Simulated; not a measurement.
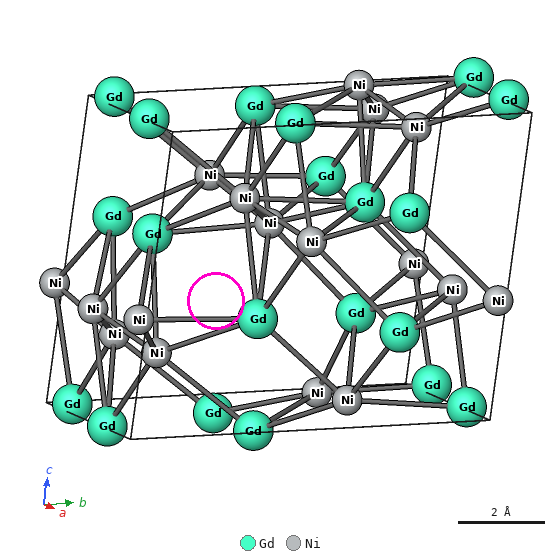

Shown here is a ball-and-stick view of the crystal, taken slightly off an axis. The supercell is drawn as a box. The host is GdNi, in a cell of 24 sites, and the cell is neutral. A ring marks the defect's site.

Question: Identify the point defect.

Answer: A gadolinium vacancy. Around the empty site lie seven Ni and two Gd at about 3.0 to 3.4 Å.

The atoms were relaxed in the host's cell with DFT r2SCAN, scalar-relativistic, plane waves, PAW.

Run time: the r2SCAN relaxation behind this (23 atoms in its input) took 7.9 min on 8 threads of Intel Xeon 6975P-C (Granite Rapids), with a peak memory of 8.6 GiB. The machine was shared, and the program was a development build.
